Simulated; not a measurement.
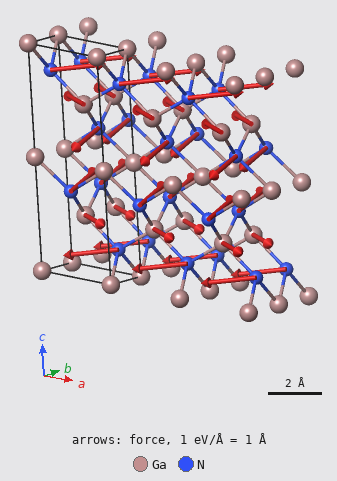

Starting geometry of solid GaN (a generated structure, set up in C2/c) (coarse preliminary run) with the computed forces as red arrows. Style: ball-and-stick. Shown: the cell of the calculation, repeated 3 × 2 × 1 with one cell outlined, slightly off an axis.

These are results of DFT PBE, scalar-relativistic, plane waves, PAW, not measurements. Set-up: plane-wave cutoff 420 eV; k-point mesh 6 × 6 × 2; occupations gaussian; smearing width 0.1 eV; no spin polarisation; cell and atoms relaxed; force threshold 0.04 eV/Å; at most 70 steps.

> Is this structure relaxed? If not, where do the atoms go?

It isn't relaxed: the largest force vector, on N atoms, is 2.30 eV/Å. Measured relative to the changing cell, the final displacements run against the starting forces (cosine between the two patterns −0.41). The largest moves relative to the cell, 0.16 Å, are those of N atoms. Largest moves by element: N 0.16 Å, Ga 0.10 Å. The drawn cell changes as follows: a = b 2.869 → 3.108 Å (+8.3 %), c 9.038 → 10.001 Å (+10.7 %), α 98.5° → 93.3°, β 98.5° → 93.3°, γ 87.9° → 88.8°; the volume changes by +32.3 %. Among the contacts that change: Ga–N 1.773 → 1.967 Å, Ga–N 1.866 → 2.043 Å, Ga–N 1.905 → 2.050 Å, Ga–N 1.832 → 1.947 Å. Bond angles that change, for instance: Ga–N–Ga 97.8° → 106.5°, Ga–N–Ga 128.7° → 120.9°, N–Ga–N 119.0° → 113.4°. The space group stays C2/c (No. 15). After 8 accepted moves (10 points after the start) the energy has fallen by 535 meV per atom. Largest force component: 1.9 eV/Å at the start, 0.014 eV/Å at the end. The pressure goes from 73.24 to 0.09 GPa. At 2 points the geometry stayed and the basis and grid were re-selected for the new cell (energy shift of 31.0 meV per atom at most each time).

Timing: the PBE cell relaxation behind this (8 atoms in its input) took 74 s on one thread of Arm Neoverse V1, with a peak memory of 0.4 GiB. Launch command: `dft run input.yaml --threads 1 --pin off --max-ram 2560MiB --backend cpu --events-out ev --progress --plain --runs-dir out`. The host was shared with other jobs. The program was a development build.
